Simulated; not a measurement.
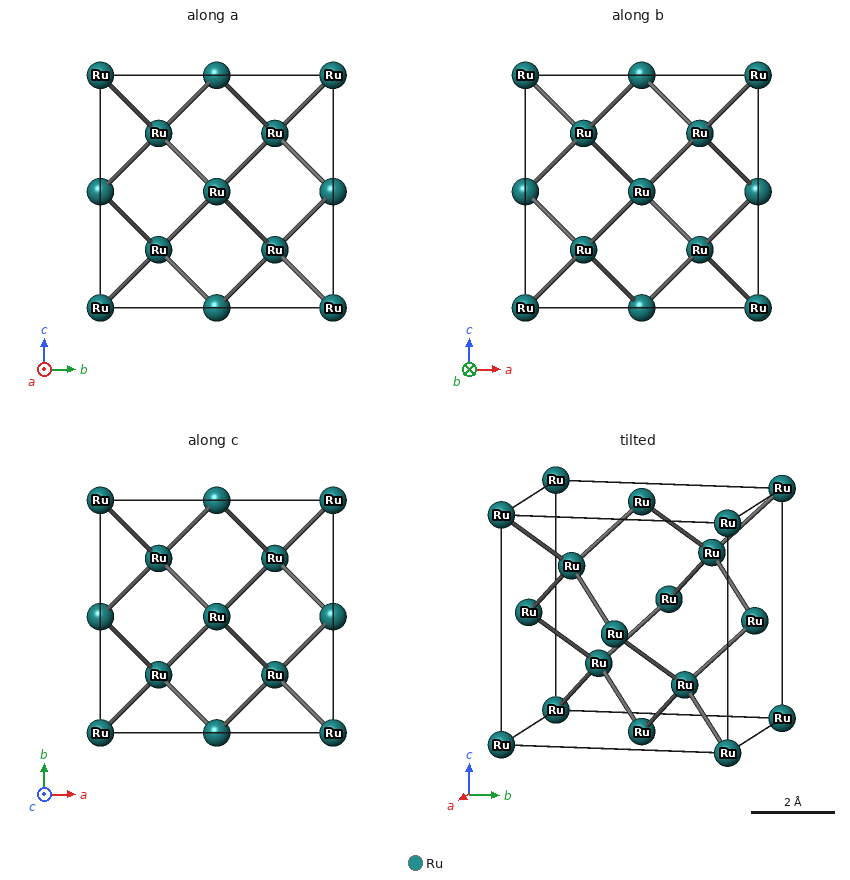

Shown here is a ball-and-stick view of the crystal, taken along the a axis, along the b axis, along the c axis and slightly off an axis. One conventional unit cell is framed, with atoms on its boundary repeated.

Lattice parameters: a = 5.664 Å, b = 5.664 Å, c = 5.664 Å, α = 90.00°, β = 90.00°, γ = 90.00°.

From the views, write a table of Wyckoff sites.

Space group Fd-3m:1 (No. 227).
```tsv
atom	site	x	y	z
Ru	8a	0.2500	0.7500	0.7500
```

The cell started as a structure type filled with this element by a generator (whether the element takes this form wasn't checked). Earlier steps of the study may have refined or changed the cell and positions. An electronic-structure calculation with the program was run on it.

At this level of theory the cell isn't at rest (stretched, at -14 GPa), so its distances can differ from those at equilibrium, the more so the softer the solid.

Timing: a run of the PBE equation of state behind this (2 atoms in its input) took 6 s of wall time on 2 threads of Intel Xeon Platinum 8259CL (Skylake/Cascade Lake), with a peak memory of 0.4 GiB. The host was shared, and the program was a development build.
